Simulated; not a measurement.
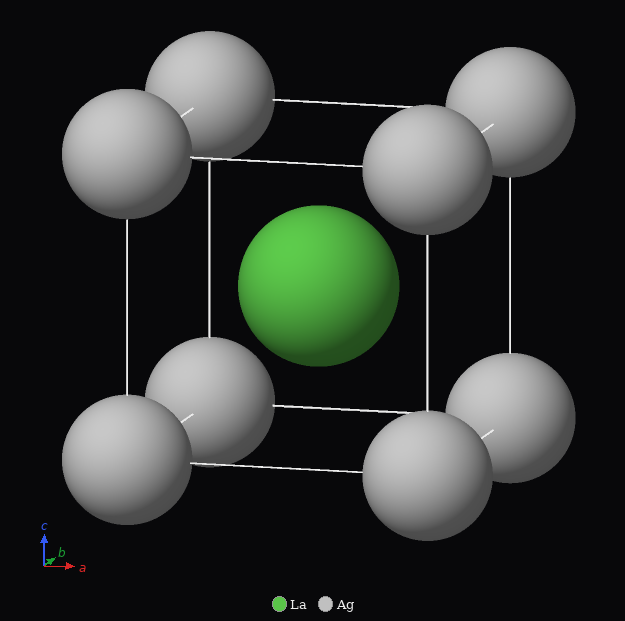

Drawn in the spheres-only manner and seen slightly off an axis. The conventional unit cell is outlined; an atom on or near a face, edge or corner is repeated at each equivalent position. Cell: a = 3.75 Å, b = 3.75 Å, c = 3.75 Å, α = 90.00°, β = 90.00°, γ = 90.00°.

Note that this is a generated cell, made by putting these elements into a known structure type (the compound may or may not exist in this form), and that it hasn't been relaxed. It went into a calculation with the program.

> Describe the crystal.

It has the composition LaAg. Space group: Pm-3m (No. 221). Lattice: primitive cubic. The arrangement is known as caesium chloride (CsCl, B2) type. The cell comprises 1 formula unit: 1 La, 1 Ag. Around each La lie eight Ag in a cubic arrangement at about 3.2 Å. Each Ag has eight La in a cubic arrangement at about 3.2 Å.

Run with an electronic-structure code, DFT, PAW plane waves, r2SCAN, spin-orbit and these settings: a cutoff energy of 500 eV, k-grid 9×9×9, Fermi-Dirac smearing of 0.1 eV, no moments seeded, so the run stays non-magnetic, spinor wavefunctions.

> How large a gap does the method give, if there is one?

No gap: in this calculation bands cross the Fermi level.

> What net charge does each kind of atom have (Bader)?

La +1.29 e; Ag -1.29 e.

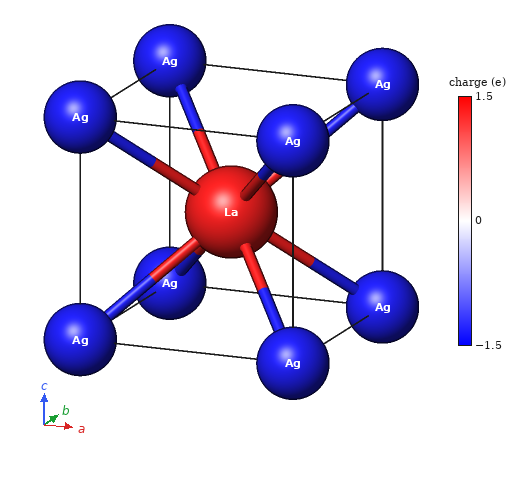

The atoms coloured by those charges. The run's cell of 2 atoms is drawn.

> Has the structure come to rest?

No. All forces vanish to within 0.01 eV/Å. The pressure is 3.2 GPa, so the cell would expand.

The run behind this (2 atoms in its input) needed 37 s of wall time on 2 threads (processor not recorded). The program was a development build.
